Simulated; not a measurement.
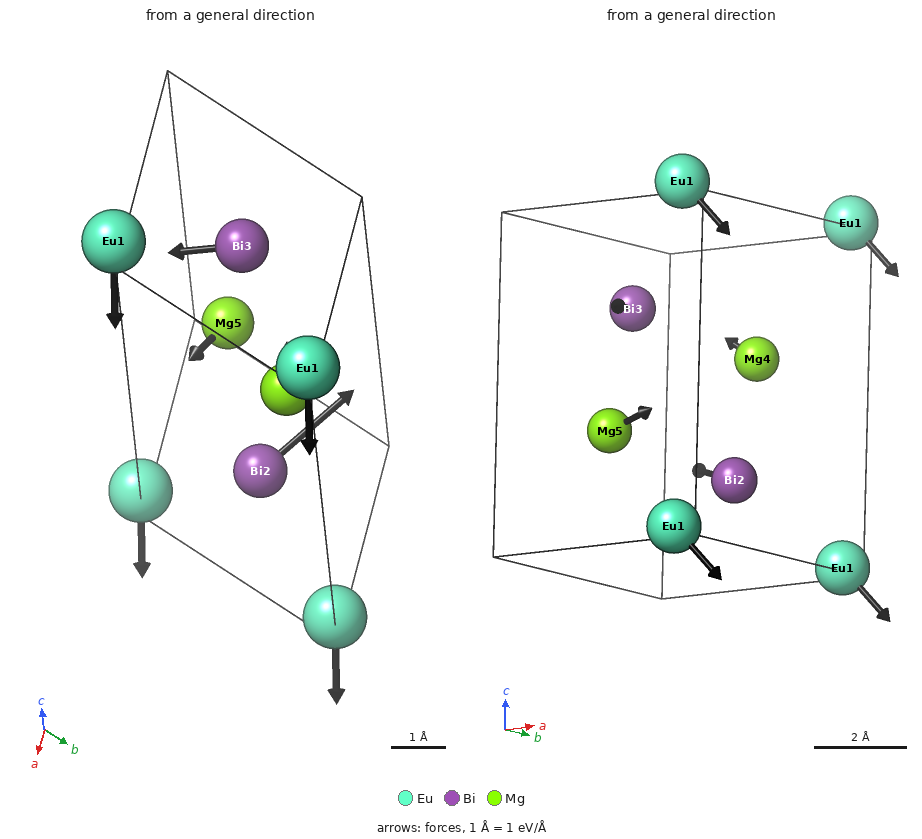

Spheres-only representation of a periodic structure, projected from two general directions. One cell (the run's own, in a reduced setting) is outlined, and atoms on its boundary appear in each equivalent place. The arrows are the computed forces on the atoms.

System: EuMg$_{2}$Bi$_{2}$. Calculation details: unnamed code, DFT, PAW plane waves, r2SCAN, spin-orbit; a basis cut at 500 eV, k-points about 0.31 Å⁻¹ apart, Fermi-Dirac smearing of 0.099 eV, spinor wavefunctions.

Q: Has this structure been optimised to equilibrium?

A: No. The atoms still feel forces of up to about 1.8 eV/Å, far above a usual threshold of 0.01 to 0.03 eV/Å.

Q: Identify the atom with the maximum force.

A: Bi2, about 1.8 eV/Å.

The structure is a known structure type with the cell strained and the atoms shaken on purpose; no relaxation was done. The program was used for an electronic-structure calculation on it.

The run behind this (5 atoms in its input) needed 10 min of wall time on 2 threads (processor not recorded). The program was a development build.
